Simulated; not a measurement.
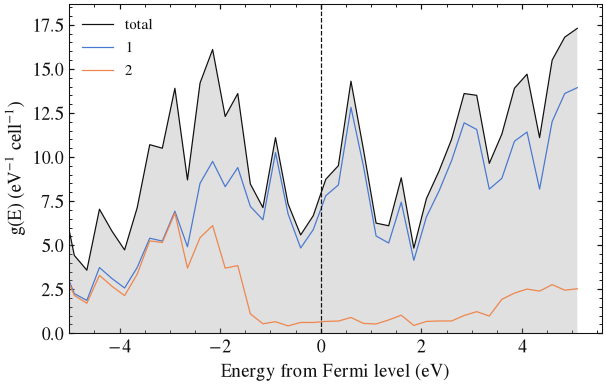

Density of states. Energies are counted from the Fermi level. The partial curves are projected on Löwdin-orthogonalised atomic shells.

Calculation on Hf5Ge3, space group P6_3/mcm, 16 atoms in the cell, a structure borrowed from another compound.

Computed with an electronic-structure code: DFT with r2SCAN, PAW plane waves, no spin polarisation, 5×5×6 k mesh, Fermi-Dirac smearing of 0.1 eV.

Question: Assign each number in the legend. The candidates: Ge, Hf.

Answer: 1 is Hf; 2 is Ge.

Question: Metal or insulator, and how many states lie at the Fermi level?

Answer: It is a metal. The density of states at the Fermi level is about 7.7 per eV and cell (mean within 0.25 eV), or 0.48 per atom.

The structure was built from a prototype or by substitution, so it need not be a known phase. The atoms aren't at rest in this cell (largest force 1.0 eV/Å), so the relaxed material can differ. The cell is at 7 GPa in this functional. Spin-orbit coupling is left out, which matters for Hf.

Time and hardware: the run behind this (16 atoms in its input) took 4 min on one thread (processor not recorded). The program was a development build.
